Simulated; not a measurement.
# Ga2O3: geometry relaxation

The run: geometry relaxation of Ga2O3 (I4/mmm, 5 atoms in the cell). Method and program: DFT PBE, scalar-relativistic, plane waves, PAW, no spin polarisation.

The structure was made by a generator, so it may or may not be a known phase.

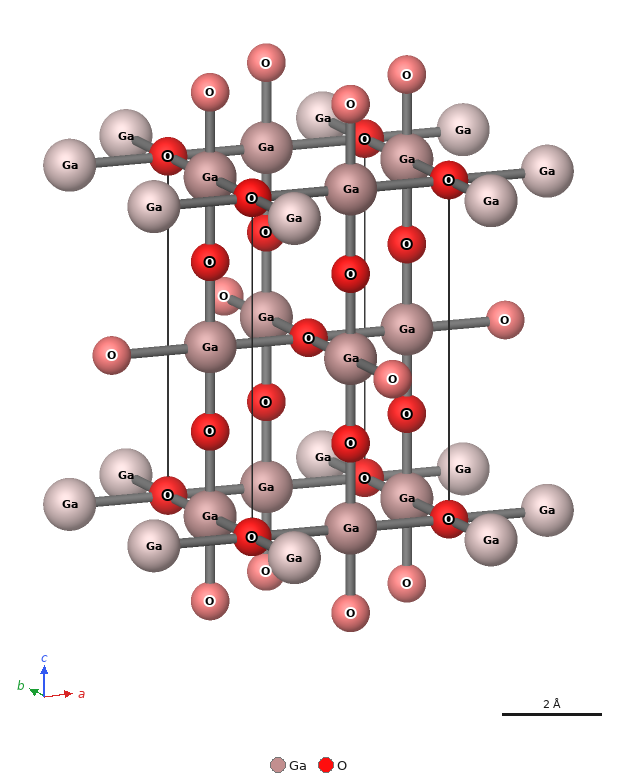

Fig. 1: The input geometry (ball-and-stick view of the cell 2 times as large as that of the calculation, set on its symmetry axes, seen slightly off an axis; neighbours outside the cell are drawn fainter).

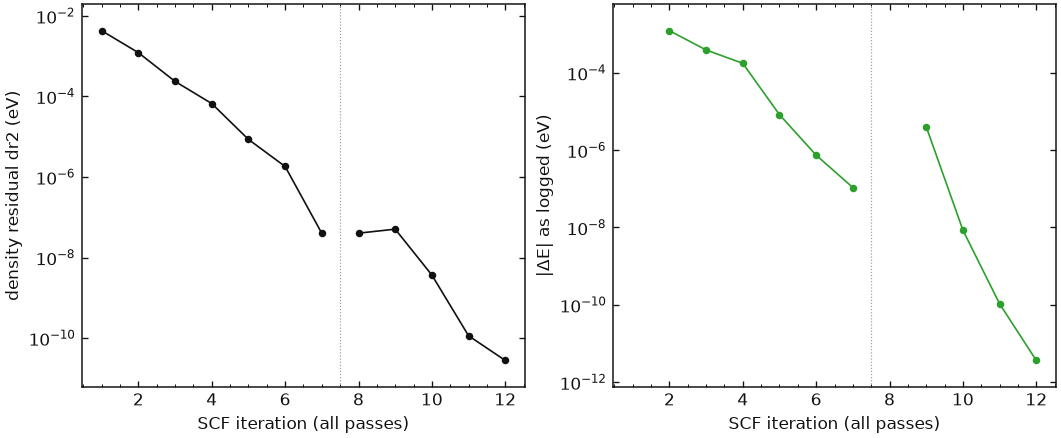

Fig. 2: Convergence of the self-consistent field: density residual dr2 and size of the energy change against the SCF iteration. The dotted lines part the SCF passes of the relaxation: geometry steps, rejected trials and re-solves on a re-selected basis. The passes take 7 and 5 iterations.

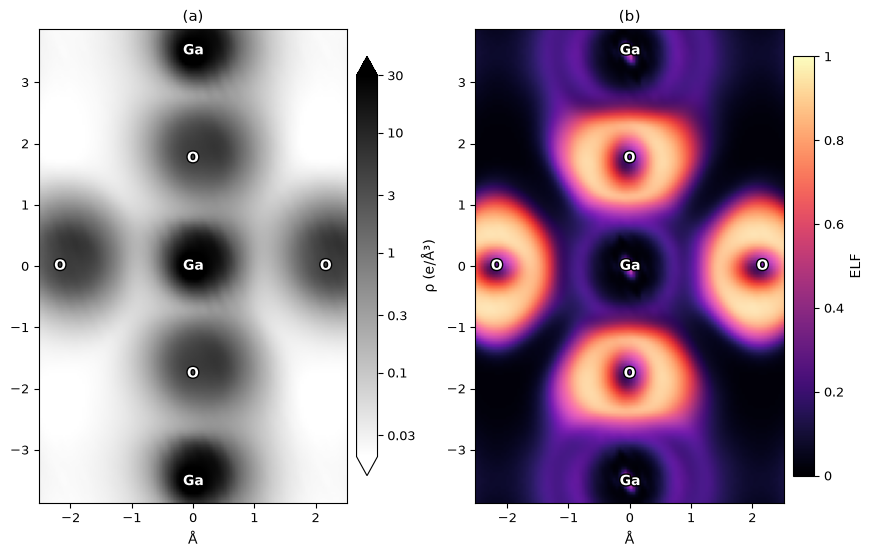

Fig. 3: (a) valence pseudo-density; (b) ELF on the (100) plane of the conventional cell. The plane passes through Ga and O nuclei. Ga–O (1.76 Å): ρ at the midpoint is about 0.97 e/Å³; the ELF is about 0.40 at the midpoint. Away from the nuclei the density in this plane falls to 0.01 e/Å³ at its lowest. The strong features right at Ga lie inside the PAW spheres (semicore, d or f shells) and say nothing about bonding. The fields are those of the smooth PAW valence density.

These pictures come from the run below.

**Input file**
```yaml
crystal:
  lattice:
    - [-2.1686587673, 2.1686587673, 3.5163889359]
    - [2.1686587673, -2.1686587673, 3.5163889359]
    - [2.1686587673, 2.1686587673, -3.5163889359]
  atoms:
    - { symbol: Ga, position: [0.5, 0.0, 0.5] }
    - { symbol: Ga, position: [0.0, 0.5, 0.5] }
    - { symbol: O, position: [0.0, 0.0, 0.0] }
    - { symbol: O, position: [0.75, 0.25, 0.5] }
    - { symbol: O, position: [0.25, 0.75, 0.5] }
basis:
  ecutwfc: 420
kpoints:
  mp_grid: { grid: [12, 12, 12] }
hamiltonian:
  xc: pbe
scf:
  occupations: { method: gaussian, width: 0.1 }
output:
  forces: true
  stress: true
  eigenvalues: true
  write_density: true
  write_potential: true
  elf: true
  volumetric_format: npy
relax:
  adjacent_minimum: "off"
  f_tol: 0.01
  max_steps: 80
  cell: { stress_tol: 0.05 }
```

Launch command:
```bash
dft run input.yaml --threads 1 --pin off --max-ram 2560MiB --backend cpu --events-out ev --progress --plain --runs-dir out
```

**What the program printed**
```
Engine: dft, x86_64-unknown-linux-gnu
Pseudopotentials: kind: paw
Pseudopotential: Ga, paw, valence charge 13, recommended cutoff 420 eV (normal), Ga.paw
Pseudopotential: O, paw, valence charge 6, recommended cutoff 420 eV (normal), O.paw
Functional definition: PBE
  parameter kappa = 0.804
  parameter beta = 0.06672455060314922
  exchange = pbe_x(kappa = kappa, mu = beta*pi^2/3)
  correlation = pbe_c(beta = beta)
Crystal: 5 atoms, lattice volume = 66.151 Å³
Basis set: ecut = 420 eV, 1291 PW (Γ), exchange–correlation on 64×64×64 points (8 copies of the dense FFT grid, shifted against one another)
Bands: 27, of which v1, the nominal top of the filled ones, is band 22 counted from 1 (21 counted from 0)
Symmetry: 16 space group operations
Space group: I4/mmm (ITA 139), of the structure as read, at distance tolerance 4.0e-5 Å
k-points: 163 of 1728
Non-local potential: Ga, projectors of the file, l = 0: 2, l = 1: 2, l = 2: 3, l = 3: 1
Non-local potential: O, projectors of the file, l = 0: 2, l = 1: 2, l = 2: 1
PAW form: soft (Blöchl's): semilocal exchange-correlation on the pseudo side does not see the compensation charge
PAW one-centre angular grid: Ga, 590 points (default); XC on 64 Gauss nodes
PAW one-centre angular grid: O, 110 points (default); XC on 64 Gauss nodes
Initial density: superposition of atomic densities (neutral atoms: chi_scale 0, normalization atom), corrected by the library's trained network
Initial wavefunctions: pseudopotential atomic-orbital guess
Functional: x = pbe(κ = 0.804, μ = 0.2195149727645171), c = pbe(β = 0.06672455060314922)
SCF iter   1: F=—  HF=-9265.122377 eV  |F-HF|=—  |Δ(HF+E_count)|=         —  Δρ=3.84e-3  dr2=4.28e-3  ethr=1.77e-3  ⟨swp⟩=5.4  Hψ=17504  notcnv=0
preconditioner: auto → LDOS  [metal: Δε(μ)=0.005 eV  Ē_g=15.531 eV  σ=0.100 eV  W_gap=0.03  n_scr=14 (ndim 8)  ℏωp=30.3 eV  f_vac=0.068  D(μ)=1.36/eV (n_scr^D=10)  β→1.0]
SCF iter   2: F=—  HF=-9265.123603 eV  |F-HF|=—  |Δ(HF+E_count)|=   1.23e-3  Δρ=1.64e-3  dr2=1.22e-3  ethr=9.73e-6  ⟨swp⟩=2.0  Hψ=9301  notcnv=0
SCF iter   3: F=—  HF=-9265.123213 eV  |F-HF|=—  |Δ(HF+E_count)|=   3.91e-4  Δρ=8.07e-4  dr2=2.36e-4  ethr=2.76e-6  ⟨swp⟩=2.0  Hψ=7850  notcnv=0
SCF iter   4: F=—  HF=-9265.123037 eV  |F-HF|=—  |Δ(HF+E_count)|=   1.76e-4  Δρ=3.47e-4  dr2=6.65e-5  ethr=5.36e-7  ⟨swp⟩=2.2  Hψ=6846  notcnv=0
SCF iter   5: F=—  HF=-9265.123029 eV  |F-HF|=—  |Δ(HF+E_count)|=   8.29e-6  Δρ=1.38e-4  dr2=8.57e-6  ethr=1.51e-7  ⟨swp⟩=2.0  Hψ=5604  notcnv=0
SCF iter   6: F=—  HF=-9265.123030 eV  |F-HF|=—  |Δ(HF+E_count)|=   7.42e-7  Δρ=5.36e-5  dr2=1.82e-6  ethr=1.95e-8  ⟨swp⟩=2.5  Hψ=7456  notcnv=0
SCF iter   7: F=-9265.123029 eV  HF=-9265.123029 eV  |F-HF|=5.55e-9  |Δ(HF+E_count)|=   1.08e-7  Δρ=1.34e-5  dr2=3.99e-8  ethr=2.27e-10  ⟨swp⟩=9.7  Hψ=31119  notcnv=0
SCF 1 converged in 7 iterations: F = -9265.123029 eV  dr2 = 3.99e-8
  greatest PAW one-centre occupation: 0.996 electrons in one spin orbital (limit 2), on the Ga atom at site 0 (counted from 0), in its partial waves of l = 2
relax step   1: F+E_penalty+E_count = -9265.12302939 eV  Δ(F+E_penalty+E_count) = +0.000e0 eV  max|allowed force component| = 6.939e-18 eV/Å  Δτ_max = 0.0000 Å  P = -0.004 GPa  Ω = 66.151 Å³  (7 SCF iters, dr2 threshold 1.00e-7 eV, accepted)
Initial density: handed on by an earlier stage of this run
Initial wavefunctions: pseudopotential atomic-orbital guess (no wavefunctions were taken with the density)
iter 1 solved again at ethr=1.68e-7 eV; its pass at ethr=3.10e-3 eV (dr2=7.40e-5 eV) is discarded
SCF iter   1: F=—  HF=-9265.123025 eV  |F-HF|=—  |Δ(HF+E_count)|=         —  Δρ=1.34e-5  dr2=4.02e-8  ethr=1.68e-7  ⟨swp⟩=3.0  Hψ=28898  notcnv=0
eigensolver tolerance schedule: the retry pair's looser diagonalisation over-reported the residual by 1838.52 of it (diagonalisation noise at 0.11 of the residual, at the tolerance the schedule requests for it); recorded, not acted on — ethr = c·dr2/N_el stays at c = 1.0e-1
preconditioner: auto → LDOS  [metal: Δε(μ)=0.014 eV  Ē_g=15.543 eV  σ=0.100 eV  W_gap=0.08  n_scr=14 (ndim 8)  ℏωp=30.3 eV  f_vac=0.072  D(μ)=1.34/eV (n_scr^D=10)  β→1.0]
SCF iter   2: F=—  HF=-9265.123029 eV  |F-HF|=—  |Δ(HF+E_count)|=   4.03e-6  Δρ=9.10e-6  dr2=5.06e-8  ethr=9.14e-11  ⟨swp⟩=2.0  Hψ=8000  notcnv=0
SCF iter   3: F=—  HF=-9265.123029 eV  |F-HF|=—  |Δ(HF+E_count)|=   8.51e-9  Δρ=2.36e-6  dr2=3.67e-9  ethr=9.14e-11  ⟨swp⟩=2.0  Hψ=5269  notcnv=0
SCF iter   4: F=—  HF=-9265.123029 eV  |F-HF|=—  |Δ(HF+E_count)|=  1.06e-10  Δρ=4.65e-7  dr2=1.14e-10  ethr=8.35e-12  ⟨swp⟩=2.2  Hψ=5519  notcnv=0
SCF iter   5: F=-9265.123029 eV  HF=-9265.123029 eV  |F-HF|=3.46e-11  |Δ(HF+E_count)|=  3.64e-12  Δρ=2.41e-7  dr2=2.78e-11  ethr=1.00e-12  ⟨swp⟩=6.0  Hψ=20698  notcnv=0
SCF 2 converged in 5 iterations: F = -9265.123029 eV  dr2 = 2.78e-11
relax step   2: F+E_penalty+E_count = -9265.12302940 eV  Δ(F+E_penalty+E_count) = -7.472e-9 eV  max|allowed force component| = 9.021e-18 eV/Å  Δτ_max = 0.0000 Å  P = -0.004 GPa  Ω = 66.151 Å³  stress off target by 3.41e-2 GPa  SCF on the basis re-selected at this cell (its energy is not comparable with the rows above)  (5 SCF iters)
basis re-selected at this cell: Δ(F+E_penalty+E_count) = -7.472e-9 eV, ΔP = +0.000 GPa vs the last step (what re-selecting the basis moved, of the pressure what is left beyond the Pulay correction that the steps carried, after the strain that the cell walked since its last selection, with what the two solves' SCF thresholds leave and, on support functions, any second-order correction that the steps lacked; it is no measure of the basis error at this ecutwfc). This SCF's stress stands 3.41e-2 GPa from its target on what of the cell is left free (relax.cell.stress_tol is 5.00e-2 GPa) and its largest allowed force component is 9.02e-18 eV/Å (relax.f_tol is 1.00e-2 eV/Å): within both
SCF converged after 5 iterations
Free energy (F): -9265.123029 eV
Harris-Foulkes:  -9265.123029 eV  (|F-HF|=3.46e-11)
Internal energy: -9265.116319 eV  (E = F + TS)
E sigma→0 (E₀):  -9265.119674 eV
Entropy (-TS):   -0.006710 eV (-1.342 meV/atom)
Fermi energy:    5.829626 eV
--- Per-component energies (eV) ---
  E_band       = -183.293647
  E_kinetic    = 750.821013
  E_local      = -5181.394805  (includes V_loc(G=0)·N_el)
  E_nonlocal   = 1005.925469
  E_hartree    = 2291.374723
  E_xc         = -353.275064
  E_vxc        = -390.731231  (∫ρ·V_xc dr)
  E_paw        = -4464.368840  (= ΣΔE_a)
  E_vpaw       = -950.670466  (= ΣTr[D̂ρ^β])
  E_aug_tail   = 0.006763  (compensation charges beyond the density's cutoff)
  E_ewald      = -3314.205579
  E_smearing   = -0.006710  (= −TS)
  E_closure    = -0.000000  (closes the sum)
  Σ components = -9265.123029   (vs F -9265.123029, Δ=0.00e0)
--- Forces (eV/Å), atoms counted from 1 ---
  atom   1  Ga     0.00000000     0.00000000     0.00000000
  atom   2  Ga     0.00000000     0.00000000     0.00000000
  atom   3  O     -0.00000000     0.00000000    -0.00000000
  atom   4  O     -0.00000000     0.00000000     0.00000000
  atom   5  O      0.00000000     0.00000000     0.00000000
  max |Σ_I F_I| component: 1.39e-17 eV/Å
--- Stress (GPa, compression-positive) ---
        0.010427      -0.000000      -0.000000
       -0.000000       0.010427      -0.000000
        0.000000       0.000000      -0.034116
  P = ⅓ Tr σ = -0.0044 GPa (-0.044 kbar)
--- Band table (eV; the first three rows and the last of 163) ---
  k-point 0: bands = ["-13.1040", "-11.3068", "-11.1920", "-8.8640", "-8.5631", "-8.3929", "-8.3929", "-8.3494", "-8.3348", "-8.2989", "-8.1458", "-8.1458", "-6.6620", "0.0902", "0.3864", "2.0117", "2.0117", "3.8799", "3.8799", "4.4085", "4.6382", "4.6382", "5.2219", "11.0860", "11.0860", "13.7072", "15.3792"]
  k-point 1: bands = ["-13.0816", "-11.3218", "-11.1727", "-8.8655", "-8.5557", "-8.3947", "-8.3880", "-8.3567", "-8.3343", "-8.3090", "-8.1503", "-8.1443", "-6.7044", "-0.1737", "0.4147", "1.9711", "2.3181", "3.7814", "3.9630", "4.0454", "4.6694", "5.1078", "5.2993", "10.6388", "11.1912", "13.7645", "15.6590"]
  k-point 2: bands = ["-13.0200", "-11.3623", "-11.1170", "-8.8699", "-8.5365", "-8.3995", "-8.3778", "-8.3750", "-8.3371", "-8.3354", "-8.1625", "-8.1400", "-6.8166", "-0.6756", "0.4935", "1.9023", "2.9344", "3.5551", "3.5680", "4.1967", "4.7506", "5.4654", "5.8778", "9.6810", "11.4810", "13.9608", "16.0566"]
  k-point 162: bands = ["-12.5878", "-11.7719", "-11.3273", "-8.9109", "-8.5594", "-8.3775", "-8.3555", "-8.3555", "-8.2997", "-8.1609", "-8.1609", "-8.0717", "-6.8846", "-1.1452", "1.0198", "1.0198", "1.0989", "4.6543", "4.6543", "4.8039", "5.1294", "5.1294", "8.8817", "8.9339", "11.9725", "11.9725", "13.9707"]
--- Relaxed structure (1 steps of the walk, 1 accepted, 1 SCFs on fresh bases) ---
  F+E_penalty+E_count = -9265.12302940 eV   max|allowed force component| = 9.021e-18 eV/Å   (the final SCF, on the basis selected at the relaxed cell)
  cell:  # Å, volume = 66.1514 Å³
    - [-2.1686587673, 2.1686587673, 3.5163889359]
    - [2.1686587673, -2.1686587673, 3.5163889359]
    - [2.1686587673, 2.1686587673, -3.5163889359]
  atoms:
    - { symbol: Ga, position: [0.5, 0.0, 0.5] }
    - { symbol: Ga, position: [0.0, 0.5, 0.5] }
    - { symbol: O, position: [0.0, 0.0, 0.0] }
    - { symbol: O, position: [0.75, 0.25, 0.5] }
    - { symbol: O, position: [0.25, 0.75, 0.5] }
```

**Trajectory as extended XYZ (Å, eV, eV/Å), 2 frames, from step=1 to step=2**
```
5
Lattice="-2.1687 2.1687 3.5164 2.1687 -2.1687 3.5164 2.1687 2.1687 -3.5164" Properties=species:S:1:pos:R:3:forces:R:3 step=1 energy=-9265.12303 pressure_GPa=-0.00
Ga    0.0000    2.1687    0.0000    0.0000   0.0000   0.0000
Ga    2.1687    0.0000    0.0000    0.0000   0.0000   0.0000
O     0.0000    0.0000    0.0000    0.0000   0.0000   0.0000
O     0.0000    2.1687    1.7582    0.0000   0.0000   0.0000
O     2.1687    0.0000    1.7582    0.0000   0.0000   0.0000
5
Lattice="-2.1687 2.1687 3.5164 2.1687 -2.1687 3.5164 2.1687 2.1687 -3.5164" Properties=species:S:1:pos:R:3:forces:R:3 step=2 energy=-9265.12303 pressure_GPa=-0.00
Ga    0.0000    2.1687    0.0000    0.0000   0.0000   0.0000
Ga    2.1687    0.0000    0.0000    0.0000   0.0000   0.0000
O     0.0000    0.0000    0.0000    0.0000   0.0000   0.0000
O     0.0000    2.1687    1.7582    0.0000   0.0000   0.0000
O     2.1687    0.0000    1.7582    0.0000   0.0000   0.0000
```

**Summary**

| quantity | value |
| --- | --- |
| outcome | converged |
| space group (tolerance 0.01 Å) | I4/mmm (139) |
| electrons treated | 44 |
| free energy | −9265.1230 eV |
| Fermi energy | 5.830 eV |
| gap on the k-point mesh | none (metallic) |
| pressure | 0.00 GPa |
| final volume | 66.15 Å³ |
| largest force (length of the vector) at the end | under 0.001 eV/Å |
| final cell | a = 4.666 Å, b = 4.666 Å, c = 4.666 Å, α = 124.61°, β = 124.61°, γ = 82.19° |
| hardware | 1 thread of Intel Xeon @ 2.50GHz (Skylake/Cascade Lake), 256 GiB of memory available, shared host |
| wall time | 53 s |
| peak memory | 0.56 GiB |
